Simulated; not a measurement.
System: Te.

Calculation: a formula put on the sites of a structure type, uncorrected energy per atom over the elements' standard states (H N O F Cl as gases), plane-wave PAW DFT, cell and atoms relaxed at 0 K and 0 GPa, spin start parallel or as listed, metals to 4 meV/atom. Level: r2SCAN, no spin polarisation.

wave cutoff 500 eV.

The names give the starting types; a cell can relax into another structure.

Predict the energy above the element's standard state of each starting structure type. The cases: alpha-boron type; omega type; diamond type.

The lowest is alpha-boron type, at 0.178 eV/atom; the next, omega type, is 0.240 eV/atom higher.

| starting structure type | energy above the element's standard state (eV/atom) | volume per atom (Å³) | final space group number |
| --- | --- | --- | --- |
| alpha-boron type | 0.178 | 36.86 | 166 |
| omega type | 0.418 | 29.59 | 191 |
| diamond type | 0.540 | 45.65 | 227 |

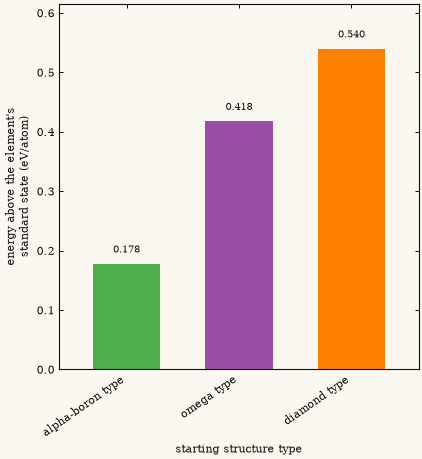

Time and hardware: 3 timed runs behind this (r2SCAN cell relaxation; inputs of 2 to 12 atoms) needed 54 s to 4.3 min of wall time each, on 1 to 4 threads (processor not recorded). The program was a development build.
